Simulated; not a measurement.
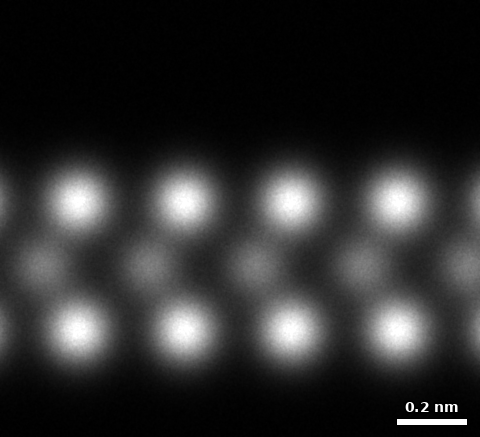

Cross-section of a slab, seen along a direction in its plane, the normal pointing up. Simulated as the projected potential of neutral atoms (B = 0.8 Å²) blurred by a 1.20 Å probe, the thin-sample limit of integrated differential phase contrast. Shot noise was added. Structure used: the end point of a relaxation in a fixed cell with DFT PBE+D3(BJ), scalar-relativistic, plane waves, PAW; the starting structure was generated, so it need not be a known form of this composition. The model holds Si and Te.

How many atomic planes does the slab have, and what do they hold from top to bottom?

3 planes (atoms within 0.35 Å in height count as one plane):

```tsv
plane	content	depth below the top plane (Å)
1	Te	0.0
2	Si	1.9
3	Te	3.8
```

How thick is it, and how does it end on either side?

The outermost planes are 3.8 Å apart. The upper face ends in Te and the lower in Te, so the sequence of planes is the same from both sides.

The model is a sheet of composition SiTe2.

Timing: the PBE+D3(BJ) relaxation behind this (3 atoms in its input) took 1.8 min of wall time on one thread (processor not recorded). The program was a development build.
